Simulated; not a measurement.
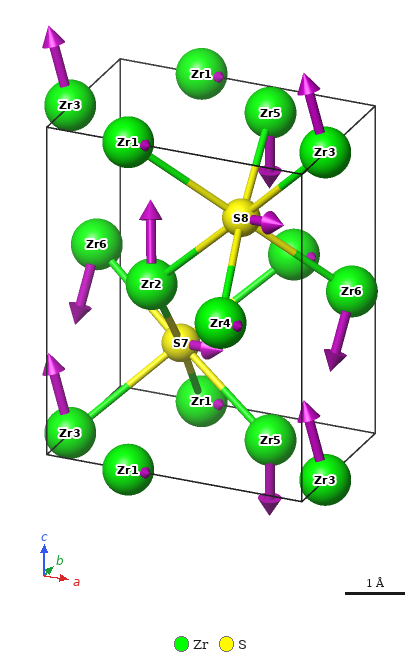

One vibrational mode of solid Zr₃S (a generated structure) at the zone centre. The purple arrows give the relative displacements of the atoms. Style: ball-and-stick. Shown: the cell of the calculation, slightly off an axis.

Computed with an electronic-structure code, DFT PBEsol, scalar-relativistic, plane waves, PAW. (plane-wave cutoff 420 eV; k-point mesh 6 × 6 × 6; occupations fermi dirac; smearing width 0.15 eV; no spin polarisation)

The frequencies depend somewhat on the k-mesh and the smearing.

### What mode is this, and where does it lie in the spectrum?

This is the E₁ mode (doubly degenerate; one member of the set is drawn) at 101 cm⁻¹, optical level 2 of 14, counted from below, infrared- and Raman-active by symmetry. It mainly bends the S–Zr bonds; the kinetic energy is shared as Zr 93 %, S 7 %. In this calculation the crystal has no gap, so free carriers would screen its infrared response.

Run time: the PBEsol phonon run behind this needed 4.2 min on 4 threads of Arm Neoverse V1, with a peak memory of 3.6 GiB. The host was shared with other jobs. The program was a development build.
